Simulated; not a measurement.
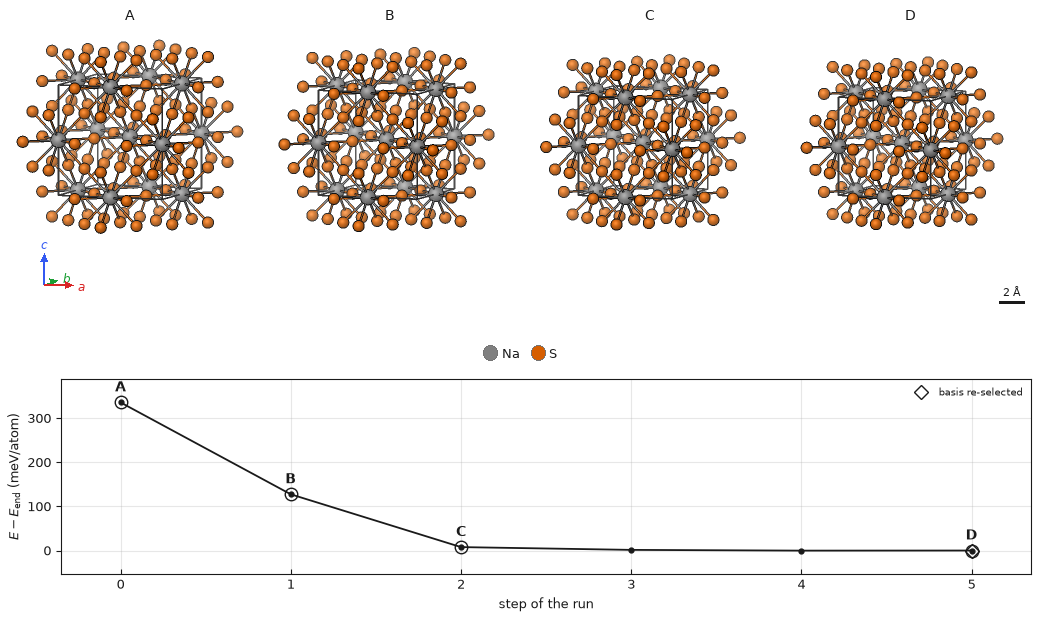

Frames of a relaxation of solid NaS6 (a generated structure, set up in Fm-3m) (coarse preliminary run), marked on the history of the run. Style: ball-and-stick. Shown: the conventional cell (4 times the calculation's cell), slightly off an axis. Lengths and directions refer to the drawn axes.

Computed with an electronic-structure code, DFT PBE, scalar-relativistic, plane waves, PAW. (plane-wave cutoff 420 eV; k-point mesh 4 × 4 × 4; occupations gaussian; smearing width 0.1 eV; no spin polarisation; cell and atoms relaxed; force threshold 0.04 eV/Å; at most 70 steps)

**What happens along the run?**

No atom moves by more than 0.005 Å relative to the cell. The drawn cell changes as follows: a = b = c 8.977 → 7.976 Å (−11.1 %); the volume changes by −29.9 %. Near-neighbour distances that change, for instance: S–S 3.174 → 2.820 Å, Na–S 3.174 → 2.820 Å. The space group stays Fm-3m (No. 225). After 4 accepted moves (5 points after the start) the energy has fallen by 336 meV per atom. All forces vanish by symmetry, so only the cell relaxes. The pressure goes from −9.91 to −0.10 GPa. The SCF was repeated once at an unchanged geometry on a basis and grid sized afresh for the cell, which shifted the energy by 0.2 meV per atom at most. Energy changes below include the shifts from bases selected anew. From step 0 to 1: volume −13.9 %, energy −208 meV per atom. From step 1 to 2: volume −14.6 %, energy −120 meV per atom. From step 2 to 5: volume −4.6 %, energy −7.8 meV per atom.

| step | E − E(0), meV/atom | pressure, GPa | volume, Å³/atom | note |
| --- | --- | --- | --- | --- |
| 0 | 0.00 | -9.91 | 25.837 |  |
| 1 | -208.21 | -8.17 | 22.240 |  |
| 2 | -327.86 | -2.72 | 18.993 |  |
| 3 | -334.16 | 1.42 | 17.703 |  |
| 4 | -335.84 | -0.11 | 18.124 |  |
| 5 | -335.63 | -0.10 | 18.124 | same geometry, new basis |

The PBE cell relaxation behind this (7 atoms in its input) took 25 s (wall time) on one thread of Arm Neoverse N1, with a peak memory of 0.4 GiB. Launch command: `dft run input.yaml --threads 1 --pin off --max-ram 2048MiB --backend cpu --events-out ev --progress --plain --runs-dir out`. The host was shared, and the program was a development build.
